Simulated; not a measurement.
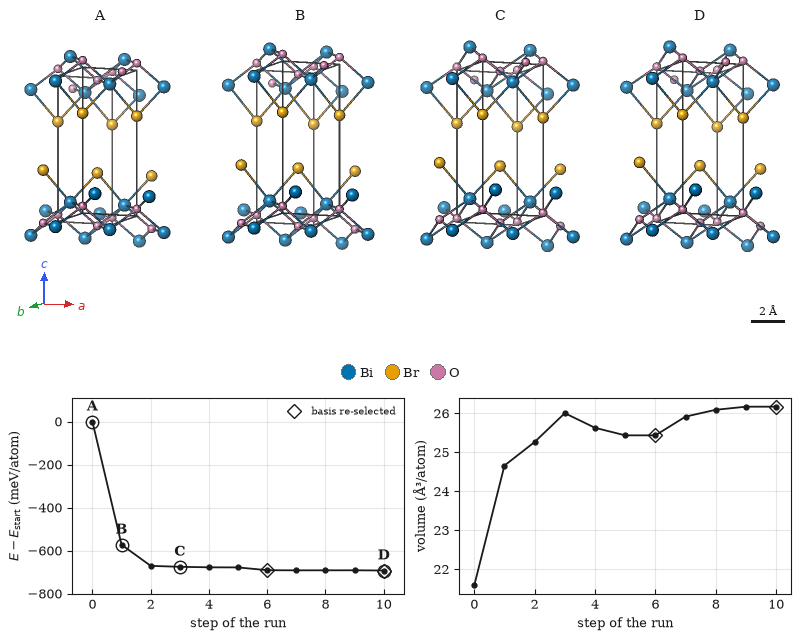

Frames of a relaxation of a crystal of BiBrO (built on the AlClO-59 type type), marked on the history of the run. Style: ball-and-stick. Shown: the cell of the calculation, from a free direction.

These are results of an electronic-structure code, DFT, PBEsol, plane waves, PAW, not measurements.

Input file:
```yaml
crystal:
  lattice:
    - [3.54514791, 0.0, 0.0]
    - [0.0, 4.08410551, 0.0]
    - [0.0, 0.0, 8.94455838]
  atoms:
    - { symbol: Bi, position: [0.5, 0.0, 0.89637342] }
    - { symbol: Bi, position: [0.0, 0.5, 0.10362658] }
    - { symbol: Br, position: [0.0, 0.0, 0.68555088] }
    - { symbol: Br, position: [0.5, 0.5, 0.31444912] }
    - { symbol: O, position: [0.5, 0.5, 0.95138875] }
    - { symbol: O, position: [0.0, 0.0, 0.04861125] }
kpoints:
  mp_grid: { grid: [6, 6, 2] }
hamiltonian:
  xc: pbesol
scf:
  occupations: { method: fermi_dirac, width: 0.03 }
relax:
  f_tol: 0.01
  cell: {}
  max_steps: 120
```

Launched with:
```bash
dft run input.yaml --threads 2 --pin off --max-ram 2211MiB --backend cpu --events-out ev --progress --plain --runs-dir out
```

What happens along the run?

The largest moves relative to the cell, 0.35 Å, are those of Br3 and Br4. Br3 goes along −c. Largest moves by element: Br 0.35 Å, O 0.23 Å, Bi 0.19 Å. The drawn cell changes as follows: a 3.545 → 3.953 Å (+11.5 %), b 4.084 → 4.262 Å (+4.4 %), c 8.945 → 9.321 Å (+4.2 %); the volume changes by +21.3 %. Near-neighbour distances that change, for instance: Bi1–Br3 2.588 → 2.906 Å, Bi1–O5 2.101 → 2.327 Å, Bi1–O6 2.235 → 2.405 Å. Among the angles between lasting bonds that change: Bi2–O6–Bi2 152.9° → 132.7°, O5–Bi1–O5 152.9° → 132.7°, Br3–Bi1–O5 99.8° → 107.1°. The space group stays Pmmn (No. 59). After 8 accepted moves (10 points after the start) the energy has fallen by 692 meV per atom. Largest force component: 4.2 eV/Å at the start, 0.0018 eV/Å at the end. The pressure goes from 35.84 to 0.01 GPa. At 2 points the geometry stayed and the basis and grid were re-selected for the new cell (energy shift of 12.9 meV per atom at most each time). Cost: 50 s on 2 threads of Arm Neoverse V2 (shared host), peak memory 0.48 GiB. Energy changes below include the shifts from bases selected anew. From step 0 to 1: Br atoms move most (0.20 Å), volume +14.3 %, energy −572 meV per atom. From step 1 to 3: O atoms move most (0.22 Å), volume +5.5 %, energy −103 meV per atom. From step 3 to 10: Br atoms move most (0.02 Å), volume +0.6 %, energy −17.2 meV per atom.

```json
{"step": "0", "E − E(0), meV/atom": "0.00", "largest force component, eV/Å": "4.2119", "pressure, GPa": "35.84", "volume, Å³/atom": "21.584", "note": ""}
{"step": "1", "E − E(0), meV/atom": "-572.35", "largest force component, eV/Å": "1.3946", "pressure, GPa": "8.97", "volume, Å³/atom": "24.661", "note": ""}
{"step": "2", "E − E(0), meV/atom": "-670.58", "largest force component, eV/Å": "0.2871", "pressure, GPa": "1.54", "volume, Å³/atom": "25.267", "note": ""}
{"step": "3", "E − E(0), meV/atom": "-675.00", "largest force component, eV/Å": "0.1697", "pressure, GPa": "-0.11", "volume, Å³/atom": "26.007", "note": ""}
{"step": "4", "E − E(0), meV/atom": "-677.38", "largest force component, eV/Å": "0.0997", "pressure, GPa": "-0.08", "volume, Å³/atom": "25.631", "note": ""}
{"step": "5", "E − E(0), meV/atom": "-677.86", "largest force component, eV/Å": "0.0092", "pressure, GPa": "0.02", "volume, Å³/atom": "25.437", "note": ""}
{"step": "6", "E − E(0), meV/atom": "-690.74", "largest force component, eV/Å": "0.0083", "pressure, GPa": "0.66", "volume, Å³/atom": "25.437", "note": "same geometry, new basis"}
{"step": "7", "E − E(0), meV/atom": "-691.40", "largest force component, eV/Å": "0.0086", "pressure, GPa": "0.13", "volume, Å³/atom": "25.919", "note": ""}
{"step": "8", "E − E(0), meV/atom": "-691.28", "largest force component, eV/Å": "0.0056", "pressure, GPa": "0.01", "volume, Å³/atom": "26.094", "note": ""}
{"step": "9", "E − E(0), meV/atom": "-691.18", "largest force component, eV/Å": "0.0019", "pressure, GPa": "0.00", "volume, Å³/atom": "26.173", "note": ""}
{"step": "10", "E − E(0), meV/atom": "-692.18", "largest force component, eV/Å": "0.0018", "pressure, GPa": "0.01", "volume, Å³/atom": "26.173", "note": "same geometry, new basis"}
```

Limits of the set-up: without a dispersion correction the spacing of layers or molecules that only dispersion holds together is unreliable.
